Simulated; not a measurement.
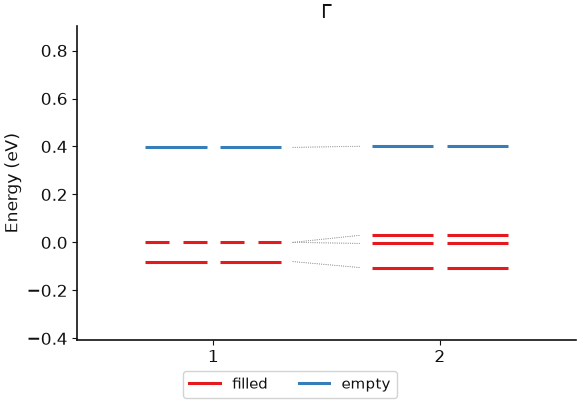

Levels at Γ, each bar one state with spin counted. Zero is the valence top without spin-orbit coupling, and the two sets are aligned on the mean of the six top valence states at Γ.

System: wurtzite InP, space group P6_3mc, 4 atoms in the cell, relaxed with r2SCAN, then under +4 % hydrostatic strain; a = 4.337 Å, c = 7.119 Å (hexagonal axes). Run without spin-orbit coupling: r2SCAN, built-in PAW set, 12×12×4 k mesh, 500 eV cutoff, Fermi-Dirac smearing of 0.02 eV. Run with it: r2SCAN, built-in PAW set, 12×12×4 k mesh, 500 eV cutoff, Fermi-Dirac smearing of 0.02 eV. Neither carries moments.

Which column includes spin-orbit coupling?

Answer. Column 2: it splits levels that are degenerate in column 1.

How does spin-orbit coupling change the valence top at Γ?

Answer. Without it a twofold level lies 0.080 eV above a single one. The coupling mixes them into three pairs, the lower two 0.034 and 0.135 eV under the top one.

What happens to the direct gaps?

Answer. The vertical gap goes from 0.40 to 0.37 eV at Γ.

And the smallest gap over all k points computed?

Answer. It narrows from 0.40 eV (valence top at Γ, conduction bottom at Γ) to 0.37 eV.

The PAW data sets were made with another functional. LDA, GGA and most meta-GGA functionals understate gaps. The usual form of InP is zincblende.

Run times: of two timed runs behind this (inputs of 4 atoms), the shorter took 12 s of wall time and the longer 15 s, on 2 threads of AMD EPYC 7R13 (Zen 3), plus one NVIDIA H100 GPU for one of the runs. Among them: r2SCAN single point, 12 s on 2 threads. The hosts were shared, and the program was a development build.
